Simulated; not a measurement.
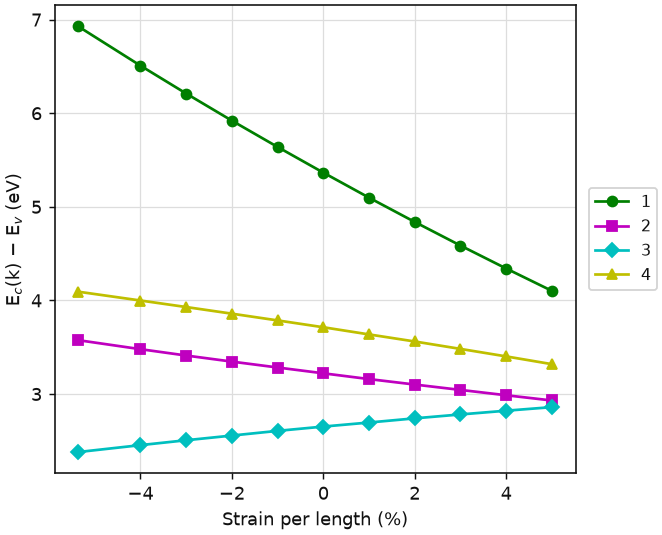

Lowest conduction level at each named k point, counted from the valence-band top at Γ. The names follow the standardised cell of this lattice; in reduced coordinates of the cell that was run, K is (0.333, 0.333, 0), M is (0.5, 0, 0) and L is (0.5, 0, 0.5). The curves are numbered.

System: wurtzite SiC, space group P6_3mc, 4 atoms in the cell, relaxed with r2SCAN; unstrained, a = 3.075 Å, c = 5.048 Å (hexagonal axes). All lengths are scaled by the strain listed, and the atoms are relaxed again with r2SCAN. Points keep the names and reduced coordinates of the unstrained primitive cell. Computed with an electronic-structure code: r2SCAN, built-in PAW set, no spin polarisation, no spin-orbit coupling, 12×12×6 k mesh, 500 eV cutoff.

Which curve belongs to which k point: K, L, M and Γ?

Answer. 1 is Γ; 2 is M; 3 is K; 4 is L. K rises by 0.48 eV, M falls by 0.65 eV, L falls by 0.77 eV and Γ falls by 2.83 eV.

How fast do the levels move with strain?

Answer. Straight lines through the points have slopes of +46 at K, −62 at M, −75 at L and −272 at Γ (meV for each 1 % of strain). The points bend away from straight lines by up to 0.07 eV, so these are means over the range.

The PAW data sets were made with another functional. LDA, GGA and most meta-GGA functionals understate gaps. The cell was built by a generator and needn't be a form met in nature.

Cost: 11 timed runs behind this (r2SCAN single point; inputs of 4 atoms) took 2.8 to 11 s of wall time each (median 3.8 s), on 2 to 4 threads of various AMD EPYC and Arm Neoverse processors (where recorded). Launch command of the longest: `dft run input.yaml --threads 2 --pin off --max-ram 2211MiB --backend cpu --events-out ev --progress --plain --runs-dir out`. Some hosts were shared, so the times are rough. The program was a development build.
